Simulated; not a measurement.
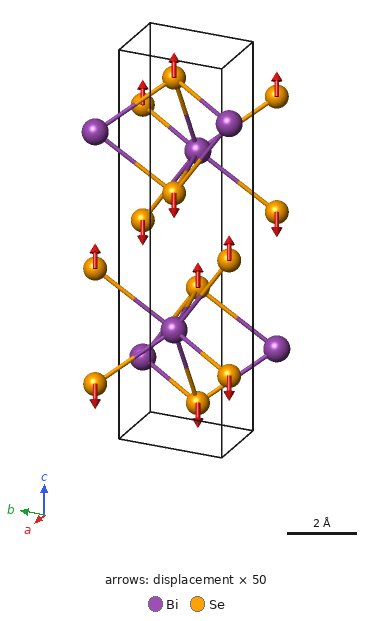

This is a relaxation of crystalline BiSe$_{2}$ (built on the 2H molybdenite_194 type). The starting structure is drawn; red arrows show the displacements (the part carried along by the change of the cell is left out), magnified 50 times.

Style: ball-and-stick. Shown: the cell of the calculation, from a free direction.

Case: 2H molybdenite type (P6_3/mmc, No. 194).

All numbers below come from DFT r2SCAN, scalar-relativistic, plane waves, PAW. Settings: plane-wave cutoff 500 eV; k-point mesh 12 × 12 × 4; occupations gaussian; smearing width 0.1 eV; no spin polarisation; cell and atoms relaxed; force threshold 0.01 eV/Å; at most 80 steps.

Question: Which element moves most?

Answer: Selenium: up to 0.015 Å, against 0.000 Å for bismuth.

Question: What happened in the run?

Answer: The largest moves relative to the cell, 0.015 Å, are those of Se atoms. Bi stays in place. Cell: a = b 4.119 → 4.084 Å (−0.9 %), c 11.658 → 11.745 Å (+0.7 %). Volume −1.0 %. The space group stays P6_3/mmc (No. 194). After 3 accepted moves (4 points after the start) the energy has fallen by 0.4 meV per atom. The largest force component goes from 0.022 to 0.0057 eV/Å. Pressure: −0.03 GPa at the start and 0.01 GPa at the end. At 1 point the geometry stayed and the basis and grid were re-selected for the new cell (energy shift of less than 0.05 meV per atom at most each time). The run took 5.9 min on 1 thread of Intel(R) Xeon(R) Platinum 8259CL CPU @ 2.50GHz (Skylake/Cascade Lake), on a shared host, peak memory 1.2 GiB.
